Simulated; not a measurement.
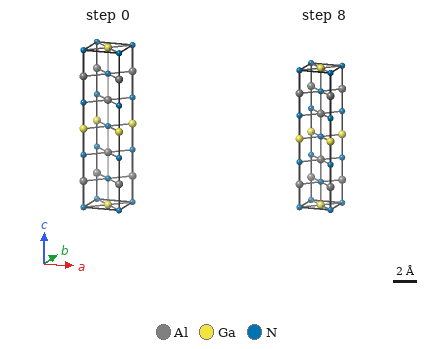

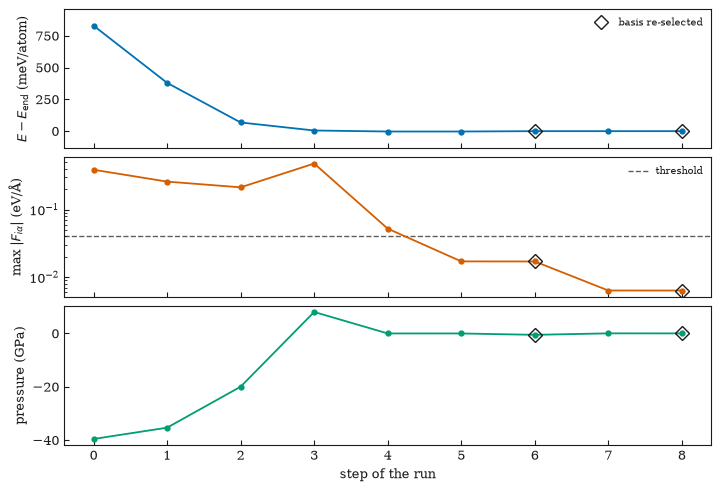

First and last geometry of a relaxation of a crystal of Al₂GaN₃ (a generated structure, set up in I4/mmm) (coarse preliminary run), with the history of the run. A ball-and-stick model of the conventional cell (2 times the calculation's cell), seen slightly off an axis. Lengths and directions refer to the drawn axes.

These are results of an electronic-structure code, DFT PBE, scalar-relativistic, plane waves, PAW, not measurements. Set-up: plane-wave cutoff 420 eV; k-point mesh 8 × 8 × 8; occupations gaussian; smearing width 0.1 eV; no spin polarisation; cell and atoms relaxed; force threshold 0.04 eV/Å; at most 70 steps.

> Did the run converge, and what did it change?

It converged. The largest moves relative to the cell, 0.036 Å, are those of N atoms. By element the largest moves are N 0.036 Å, Al 0.013 Å. Ga stays in place. Cell: a = b 3.362 → 2.927 Å (−13.0 %), c 14.266 → 12.434 Å (−12.8 %). Volume −34.0 %. Near-neighbour distances that change, for instance: Al–N 2.378 → 2.023 Å, Ga–N 2.378 → 2.070 Å, Al–N 2.378 → 2.070 Å, Ga–N 2.378 → 2.109 Å. The space group stays I4/mmm (No. 139). The energy falls by 830 meV per atom in 6 accepted moves (8 points after the start). The largest force component goes from 0.39 to 0.0063 eV/Å. The pressure goes from −39.54 to 0.03 GPa. At 2 points the geometry stayed and the basis and grid were re-selected for the new cell (energy shift of 2.8 meV per atom at most each time).

| step | E − E(0), meV/atom | largest force component, eV/Å | pressure, GPa | volume, Å³/atom | note |
| --- | --- | --- | --- | --- | --- |
| 0 | 0.00 | 0.3873 | -39.54 | 13.441 |  |
| 1 | -450.21 | 0.2587 | -35.31 | 11.574 |  |
| 2 | -761.91 | 0.2129 | -19.94 | 9.885 |  |
| 3 | -825.00 | 0.4785 | 8.05 | 8.620 |  |
| 4 | -832.92 | 0.0522 | 0.01 | 8.897 |  |
| 5 | -832.94 | 0.0171 | 0.00 | 8.897 |  |
| 6 | -830.10 | 0.0171 | -0.51 | 8.897 | same geometry, new basis |
| 7 | -830.21 | 0.0064 | 0.04 | 8.877 |  |
| 8 | -830.15 | 0.0063 | 0.03 | 8.877 | same geometry, new basis |

Cost: the PBE cell relaxation behind this (6 atoms in its input) took 28 s of wall time on one thread of Intel Xeon 6975P-C (Granite Rapids), with a peak memory of 0.45 GiB. The command was `dft run input.yaml --threads 1 --pin off --max-ram 2560MiB --backend cpu --events-out ev --progress --plain --runs-dir out`. The host was shared, so the time is rough. The program was a development build.
